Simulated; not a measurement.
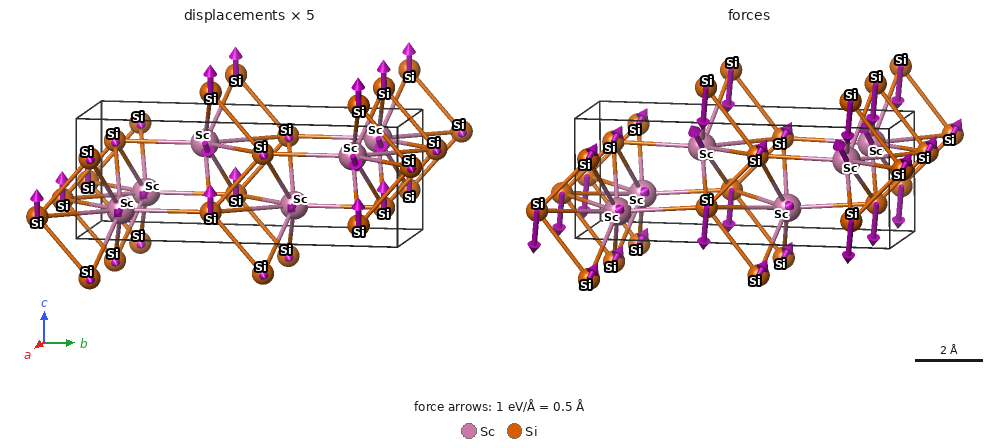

Left: a crystal of ScSi (built on the CrB type), with purple arrows for the displacements applied to it (without the part that the change of the cell carries along). Right: the displaced structure with the computed forces. Besides, the cell is strained by +0.4 % along [2 0 1], −0.1 % roughly along [1 0 −3], −2.3 % along [1 −3 −2] (volume −2.0 %). The picture is a ball-and-stick view of the conventional cell (2 times the calculation's cell), seen slightly off an axis. Lengths and directions refer to the drawn axes.

Theory: DFT PBE, scalar-relativistic, plane waves, PAW. Set-up: plane-wave cutoff 420 eV; k-point mesh 10 × 10 × 10; occupations gaussian; smearing width 0.05 eV; no spin polarisation.

Q: How do the forces relate to the distortion?

A: Atoms are displaced by up to 0.19 Å (root mean square over those that move 0.13 Å) relative to the cell. No relaxation follows. Near-neighbour distances before and after: Sc–Si 2.771 → 2.468 to 3.091 Å, Si–Si 2.440 → 2.258 to 2.594 Å, Sc–Si 2.960 → 2.829 to 3.047 Å. The space group (tolerance 0.01 Å) goes from Cmcm (No. 63) to P1 (No. 1). It costs 131 meV per atom. Pressure: 0.0 GPa before, 5.2 GPa after. The principal stresses (compression positive) are 8.9 GPa along [0 2 3], 6.1 GPa roughly along [3 0 2], 0.5 GPa roughly along [3 1 −3]. The largest force is 3.2 eV/Å, on a Si atom. The forces mostly point back along the displacements (cosine −0.96).

Wall times with 4 atoms in the input: PBE single point, 27 s; PBE cell relaxation, 55 s. They ran on 2 threads of Arm Neoverse V2. Launch command: `dft run input.yaml --threads 2 --pin off --max-ram 2662MiB --backend cpu --events-out ev --progress --plain --runs-dir out`. This isn't a like-for-like benchmark. The hosts were shared, so the times are rough. The program was a development build.
